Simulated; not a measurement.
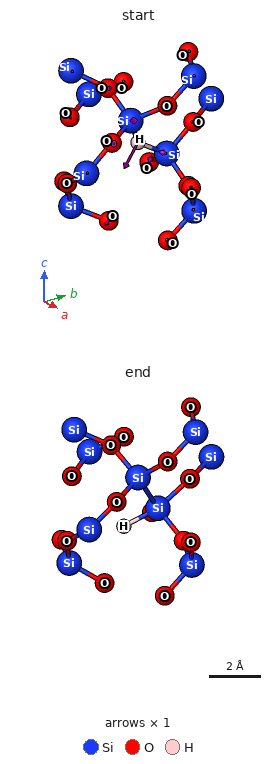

The structure of a defect cell of composition Si$_{24}$O$_{47}$H (cell charge −1) before (top) and after (bottom) a relaxation, at one scale. The purple arrows give the displacements, at their true length.

A ball-and-stick model of the atoms within 4.2 Å of the atom that moves most (axes of the cell of the calculation, reduced to other axes (origin shifted)), seen slightly off an axis. Lengths and directions refer to the drawn axes.

The calculation used DFT, PBEsol, PAW, plane waves. Set-up: plane-wave cutoff 420 eV; k-point mesh 1 × 1 × 1; mesh shifted by (0.25, 0.25, 0.25); no spin polarisation; atoms relaxed in a fixed cell; force threshold 0.03 eV/Å; at most 80 steps.

> Summarise the run.

After 25 geometry steps the energy has fallen by 3.977 eV per cell of the calculation. The largest force component goes from 4.2 to 0.021 eV/Å. The H atom moves most: 1.43 Å roughly along [−2 −1 −2]. By element the largest moves are H 1.43 Å, O 0.43 Å, Si 0.41 Å. The lattice vectors keep their values. Near-neighbour distances that change, for instance: H–Si 1.608 → 2.702 Å, Si–Si 3.091 → 2.466 Å, O–Si 1.545 → 1.722 Å, O–Si 1.636 → 1.751 Å. New near contacts form, among them: Si–Si (3.09 → 2.47 Å). Near contacts open, among them: H–Si (1.61 → 2.70 Å). Among the angles between lasting bonds that change: O–Si–H 107.7° → 165.1°, O–Si–O 111.9° → 89.6°, O–Si–H 109.0° → 87.6°.

Limits of the set-up: the cell is charged, on a uniform background, and energies carry no finite-size correction.

Run time: a run of the PBEsol relaxation behind this (72 atoms in its input) took 15 s of wall time on one NVIDIA GB200 GPU, with 8 threads of Arm Neoverse V2. Launch command: `dft run in.yaml --threads 8 --pin off --max-ram 118750MiB --runs-dir r --events-out ev --progress --plain --backend cuda --devices 0, --max-vram 170GiB`. The host was shared, and the program was a development build.
